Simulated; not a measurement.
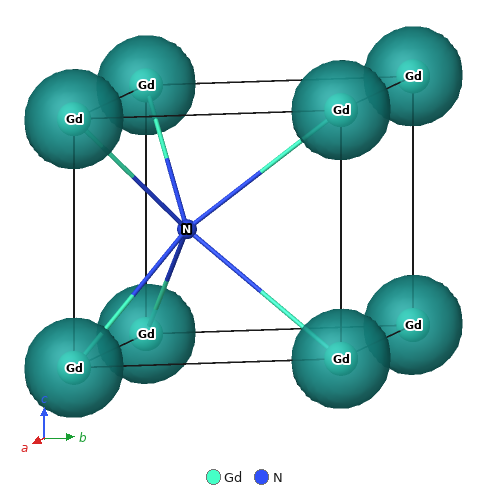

*GdN. Isosurface of the spin density (up minus down) at +2 e/Å³ (teal), seen slightly off an axis. Sticks mark near contacts.*

Space group P-6m2; started from the WC prototype, which need not be the ambient phase; changed on purpose from its base cell (volume × 1.040); computed pressure about −5 GPa in this cell; spin-polarised.

All numbers below come from DFT r2SCAN, scalar-relativistic, plane waves, PAW.

In a PAW calculation such maps are meaningful between the atoms, not at the nuclei.

```
Gd N
1.0
     3.43430    0.00000    0.00000
    -1.71715    2.97419    0.00000
     0.00000    0.00000    3.11529
Gd N
1 1
Direct
  0.00000 0.00000 0.00000
  0.66667 0.33333 0.50000
```

**Which atoms carry the moments, and with what signs?**

The largest spin moments sit on Gd: +6.9 μB in one cell of 2 atoms, with smaller moments on other sites: N (up to −0.11 μB): parallel main moments, as they must be, since the calculation's own cell holds one magnetic site. The cell of the calculation (2 atoms) carries 7.0 μB of net spin moment.

Run time: the r2SCAN fixed-volume relaxation behind this (2 atoms in its input) took 96 s of wall time on 2 threads of AMD EPYC 7R43 (Zen 3), with a peak memory of 0.64 GiB. Command: `dft run input.yaml --threads 2 --pin off --max-ram 2662MiB --backend cpu --events-out ev --progress --plain --runs-dir out`. The host was shared, and the program was a development build.
